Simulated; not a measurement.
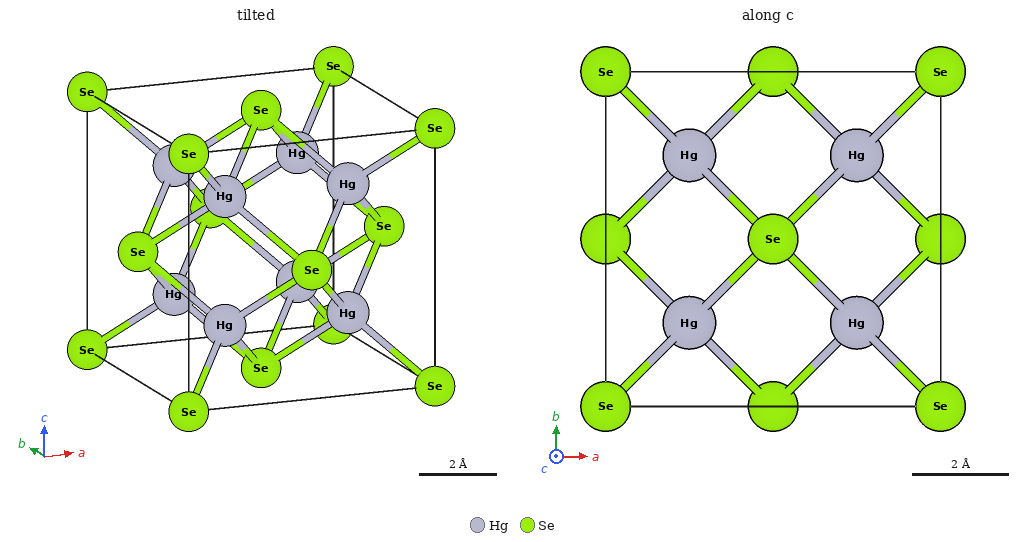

The crystal in a ball-and-stick representation, seen slightly off an axis and along the c axis. One conventional unit cell is framed, with atoms on its boundary repeated. Cell: a = 6.98 Å, b = 6.98 Å, c = 6.98 Å, α = 90.00°, β = 90.00°, γ = 90.00°.

It goes back to a structure type filled with these elements by a generator (whether the compound takes this form wasn't checked). Earlier steps of the study may have refined or changed the cell and positions. A calculation with the program used it as input.

**Describe the arrangement of the atoms.**

The material is Hg$_{2}$Se. Its lattice is face-centred cubic, its space group Fm-3m (No. 225). Among the common structure types it is antifluorite. The cell has 12 atoms, namely 8 Hg, 4 Se. Each Hg has four Se in a tetrahedral arrangement at about 3.0 Å. The Se atoms are each bonded to eight Hg in a cubic arrangement at about 3.0 Å. The bonds build a three-dimensional framework.

Theory: DFT PBE, scalar-relativistic, plane waves, PAW. Numerical settings: a 420 eV plane-wave basis, k-points about 0.13 Å⁻¹ apart, Gaussian smearing of 0.1 eV, no spin polarisation.

**Predict the gap.**

No gap: in this calculation bands cross the Fermi level.

**What charge does Bader's analysis assign to each element?**

Hg +0.16 e; Se -0.31 e.

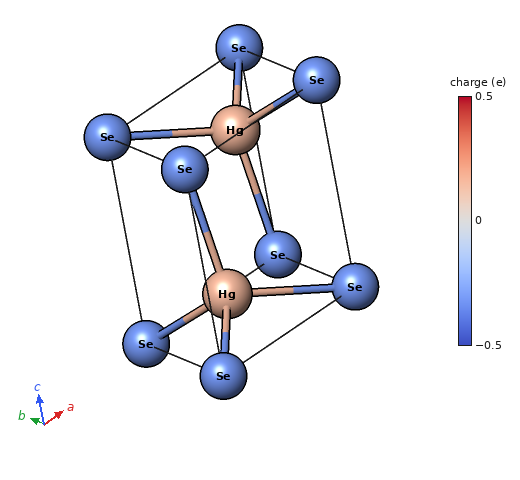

The atoms coloured by those charges. The run's cell of 3 atoms is drawn, so axes and origin can differ from the first picture.

**Has the structure come to rest?**

Yes. All forces vanish to within 0.01 eV/Å. The pressure is 0.0 GPa, close to zero.

Time and hardware: the PBE single point behind this (3 atoms in its input) needed 22 s of wall time on one thread of Intel Xeon 6975P-C (Granite Rapids), with a peak memory of 0.55 GiB. The command was `dft run input.yaml --threads 1 --pin off --max-ram 2048MiB --backend cpu --events-out ev --progress --plain --runs-dir out`. The host was shared with other jobs. The program was a development build.
